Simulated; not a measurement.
System: ZnCd₃S₄, space group P3m1 (No. 156) (cell built by us, not taken from a database).

Input of the run:
```
crystal:
  lattice:
    - [4.0987363336, 0.0, 0.0]
    - [-2.0493681668, 3.5496097883, 0.0]
    - [0.0, 0.0, 13.4897070509]
  atoms:
    - { symbol: Zn, position: [0.3333333333, 0.6666666667, 0.2500627717] }
    - { symbol: Cd, position: [0.0, 0.0, 0.0095036348] }
    - { symbol: Cd, position: [0.0, 0.0, 0.4926775321] }
    - { symbol: Cd, position: [0.6666666667, 0.3333333333, 0.751093959] }
    - { symbol: S, position: [0.0, 0.0, 0.199561747] }
    - { symbol: S, position: [0.0, 0.0, 0.682037371] }
    - { symbol: S, position: [0.3333333333, 0.6666666667, 0.4245939619] }
    - { symbol: S, position: [0.6666666667, 0.3333333333, 0.9404700225] }
basis:
  ecutwfc: 420
kpoints:
  mp_grid: { grid: [12, 12, 2] }
hamiltonian:
  xc: pbe
scf:
  occupations: { method: fixed }
output:
  forces: true
  stress: true
  eigenvalues: true
  polarization: {}
elastic:
  mode: relaxed_ion
  stencil: two_point
```

Launched with:
```bash
dft run input.yaml --threads 4 --pin off --max-ram 8192MiB --backend cpu --events-out ev --progress --plain --runs-dir out
```

Computed with an electronic-structure code: proper piezoelectric stress tensor of an insulator from Berry phases at small strains, Voigt columns xx yy zz yz xz xy, Cartesian axes of the cell vectors; plane waves with PAW datasets, Γ-centred k mesh. Level: PBE, no spin polarisation.

- wave cutoff: 420 eV
- k mesh: 12×12×2
- occupations: fixed
- pressure: 0 GPa
- ions: relaxed
- strain amplitude: 0.002

Predict the piezoelectric tensor e in Voigt notation.

The largest component is e33 = 0.200 C/m². Eight components exceed 1 % of the largest: e15 = −0.104, e16 = −0.151, e21 = −0.151, e22 = 0.151, e24 = −0.104, e31 = −0.137, e32 = −0.137, e33 = 0.200 C/m².

```csv
,xx,yy,zz,yz,xz,xy
x,0.000,0.000,0.000,0.000,-0.104,-0.151
y,-0.151,0.151,0.000,-0.104,0.000,0.000
z,-0.137,-0.137,0.200,0.000,0.000,0.000
```

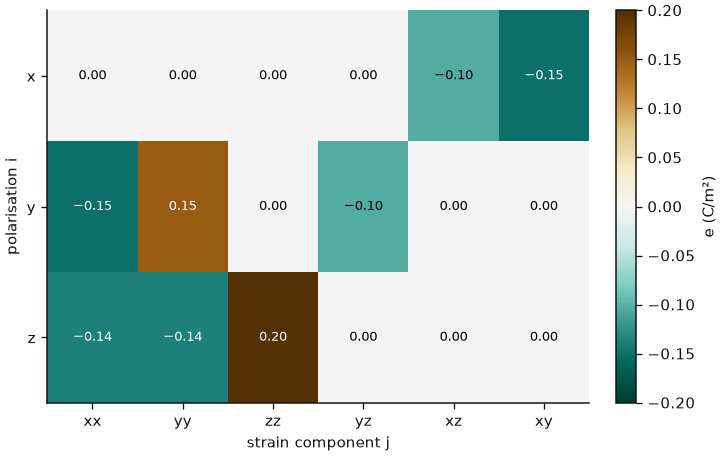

Run time: a run of the PBE elastic-constant calculation behind this (8 atoms in its input) took 17 min on 4 threads of Arm Neoverse V2, with a peak memory of 1.6 GiB. The host was shared, and the program was a development build.
